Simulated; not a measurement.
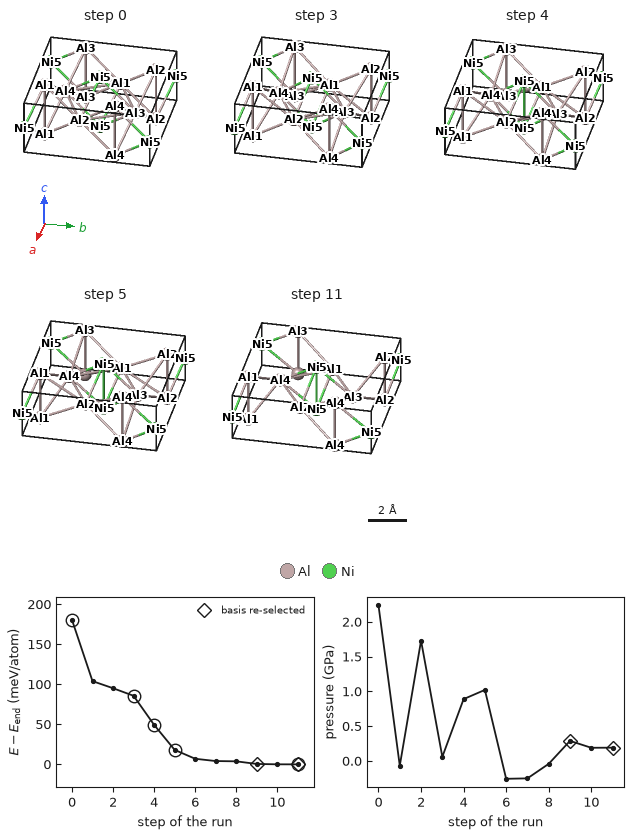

Frames of a relaxation of crystalline Al$_{4}$Ni (a generated structure, set up in I4/m) (coarse preliminary run), marked on the history of the run. A ball-and-stick model of the conventional cell (2 times the calculation's cell), seen from a free direction. Lengths and directions refer to the drawn axes.

Computed with DFT PBE, scalar-relativistic, plane waves, PAW. Settings: plane-wave cutoff 420 eV; k-point mesh 6 × 6 × 6; occupations gaussian; smearing width 0.1 eV; collinear spin; cell and atoms relaxed; force threshold 0.04 eV/Å; at most 70 steps.

Describe the path.

Answer. Over 9 accepted moves (11 points after the start) the energy falls by 181 meV per atom. Largest force component: 1.1 eV/Å at the start, 0.0063 eV/Å at the end. The pressure goes from 2.24 to 0.19 GPa. At 2 points the geometry stayed and the basis and grid were re-selected for the new cell (energy shift of 3.3 meV per atom at most each time). The largest moves relative to the cell, 0.38 Å, are those of Al1, Al2, Al3 and Al4. Al1 goes along [2 −3 0]. Ni stays in place. Cell: a = b 6.871 → 7.592 Å (+10.5 %), c 3.073 → 2.655 Å (−13.6 %). Volume +5.5 %. Near-neighbour distances that change, for instance: Al1–Al2 2.661 → 3.221 Å, Al1–Al1 3.073 → 2.655 Å, Ni5–Ni5 3.073 → 2.655 Å, Al1–Al3 2.661 → 2.845 Å. Among the angles between lasting bonds that change: Al2–Al3–Ni5 70.5° → 89.5°, Al1–Al3–Ni5 180.0° → 163.3°, Al1–Al3–Al1 70.5° → 55.6°. The space group stays I4/m (No. 87). The program noted that the starting moments weren't kept. Cost: 93 s on 1 thread of Arm Neoverse V2 (shared host), peak memory 0.43 GiB. Energy changes below include the shifts from bases selected anew. From step 0 to 3: Al atoms move most (0.20 Å), volume +2.7 %, energy −94.9 meV per atom. From step 3 to 4: Al atoms move most (0.04 Å), volume −0.3 %, energy −36.3 meV per atom. From step 4 to 5: Al atoms move most (0.03 Å), volume +0.4 %, energy −31.3 meV per atom. From step 5 to 11: Al atoms move most (0.13 Å), volume +2.5 %, energy −18.1 meV per atom.
